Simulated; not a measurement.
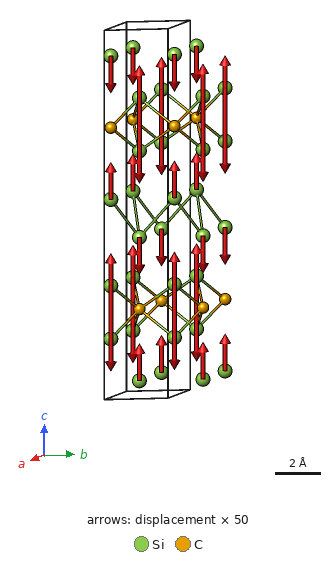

A relaxation of crystalline Si$_{4}$C (a generated structure, set up in P6_3/mmc). The starting structure is drawn; red arrows show the displacements (the part carried along by the change of the cell is left out), magnified 50 times.

The picture is a ball-and-stick view of the cell of the calculation, repeated 2 × 2 × 1 with one cell outlined, seen slightly off an axis.

Level of theory: DFT PBE, scalar-relativistic, plane waves, PAW. Settings: plane-wave cutoff 420 eV; k-point mesh 12 × 12 × 4; occupations gaussian; smearing width 0.1 eV; no spin polarisation; cell and atoms relaxed; force threshold 0.01 eV/Å; at most 80 steps.

### Atoms of which element are displaced furthest, and by how much?

Silicon: up to 0.079 Å, against 0.000 Å for carbon.

### What did the optimiser do to the structure, and how much energy did it gain?

The largest moves relative to the cell, 0.079 Å, are those of Si atoms. C stays in place. The volume changes by +0.6 %, with a = b 2.931 → 2.857 Å (−2.5 %), c 16.926 → 17.919 Å (+5.9 %). Among the contacts that change: Si–Si 2.533 → 2.642 Å, C–Si 2.085 → 2.046 Å, Si–Si 2.437 → 2.422 Å. Among the angles between lasting bonds that change: Si–Si–Si 70.7° → 65.5°. The space group stays P6_3/mmc (No. 194). The energy falls by 17.6 meV per atom in 6 accepted moves (10 points after the start). The largest force component goes from 0.11 to 0.00042 eV/Å. Pressure: −0.20 GPa at the start and 0.00 GPa at the end. The line search rejected the trial steps at points 3, 6 of the run, counted from 0. The SCF was repeated twice at an unchanged geometry on a basis and grid sized afresh for the cell, which shifted the energy by 0.4 meV per atom at most. The run took 2 min on 1 thread of Intel(R) Xeon(R) Platinum 8488C (Sapphire Rapids) (shared host), peak memory 0.51 GiB.
